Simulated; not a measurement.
A structure file:

```cif
data_structure
_symmetry_space_group_name_H-M 'I 4/m m m'
_symmetry_Int_Tables_number 139
_cell_length_a 3.9535
_cell_length_b 3.9535
_cell_length_c 8.8063
_cell_angle_alpha 90.000
_cell_angle_beta 90.000
_cell_angle_gamma 90.000
_cell_volume 137.65
loop_
_atom_site_label
_atom_site_type_symbol
_atom_site_symmetry_multiplicity
_atom_site_Wyckoff_symbol
_atom_site_fract_x
_atom_site_fract_y
_atom_site_fract_z
_atom_site_occupancy
Zr1 Zr 2 a 0.00000 0.00000 0.00000 1
Ga1 Ga 2 b 0.50000 0.50000 0.00000 1
Ga2 Ga 4 d 0.00000 0.50000 0.25000 1
```

> Say what kind of structure these coordinates give.

The structure is one of ZrGa₃. The lattice is body-centred tetragonal and the space group I4/mmm (No. 139). In the cell are 2 Zr, 6 Ga, which makes 2 formula units.

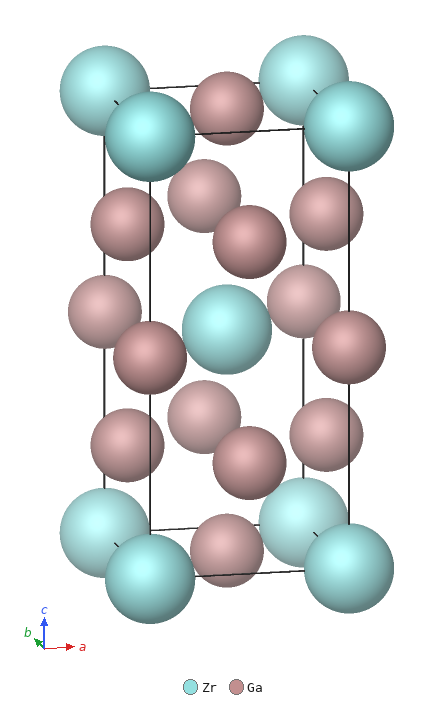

Spheres-only drawing of the structure, looking slightly off an axis. The conventional unit cell is outlined; an atom on or near a face, edge or corner is repeated at each equivalent position. Colours: zirconium light teal, gallium pink.

The structure comes from a structure type known for this compound. Earlier steps of the study, as a rule a relaxation of our own, may have changed the cell and positions, so they can lie some per cent off the listed ones. It went into a calculation with the program.

Timing: the r2SCAN single point behind this (4 atoms in its input) took 41 s (wall time) on 4 threads of Arm Neoverse V1, with a peak memory of 1 GiB. Launch command: `dft run input.yaml --threads 4 --pin off --max-ram 9216MiB --backend cpu --events-out ev --progress --plain --runs-dir out`. The host was shared with other jobs. The program was a development build.
